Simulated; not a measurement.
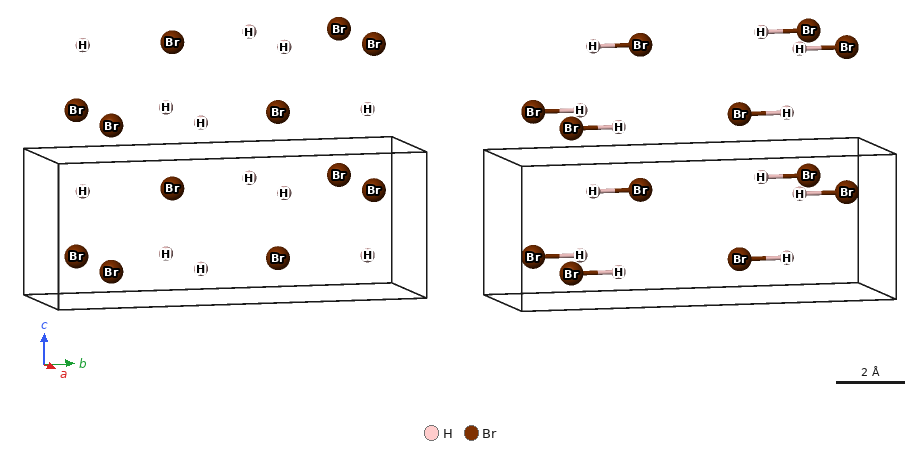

Two geometries of crystalline HBr (built on the TlCl-63 type type), drawn at one scale. One is the start of a relaxation, the other its converged end. Style: ball-and-stick. Shown: the conventional cell (2 times the calculation's cell), repeated 1 × 1 × 2 with one cell outlined, slightly off an axis. Lengths and directions refer to the drawn axes.

Computed with DFT, PBEsol, plane waves, PAW. (plane-wave cutoff 420 eV; k-point mesh 6 × 6 × 6; occupations fermi dirac; smearing width 0.03 eV; no spin polarisation; cell and atoms relaxed; force threshold 0.01 eV/Å; at most 120 steps)

Question: Which of the two is the end point?

Answer: The right one is the relaxed one. The largest moves relative to the cell, 1.47 Å, are those of H atoms. Largest moves by element: H 1.47 Å, Br 0.13 Å. The drawn cell changes as follows: a 3.931 → 4.301 Å (+9.4 %), b 11.248 → 11.441 Å (+1.7 %), c 4.341 → 4.307 Å (−0.8 %); the volume changes by +10.4 %. Some distances before and after: Br–H 2.737 → 1.439 Å. New near contacts form: Br–H (2.74 → 1.44 Å). The space group stays Cmcm (No. 63). The energy falls by 1493 meV per atom in 18 accepted moves (21 points after the start). The largest force component goes from 1 to under 0.0001 eV/Å. Pressure: −7.57 GPa at the start and 0.00 GPa at the end. The line search rejected the trial step at point 19 of the run, counted from 0. At 2 points the geometry stayed and the basis and grid were re-selected for the new cell (energy shift of 0.8 meV per atom at most each time).

Run time: the PBEsol relaxation behind this (4 atoms in its input) took 35 s of wall time on 2 threads of Arm Neoverse V2, with a peak memory of 0.4 GiB. The command was `dft run input.yaml --threads 2 --pin off --max-ram 2211MiB --backend cpu --events-out ev --progress --plain --runs-dir out`. The host was shared, and the program was a development build.
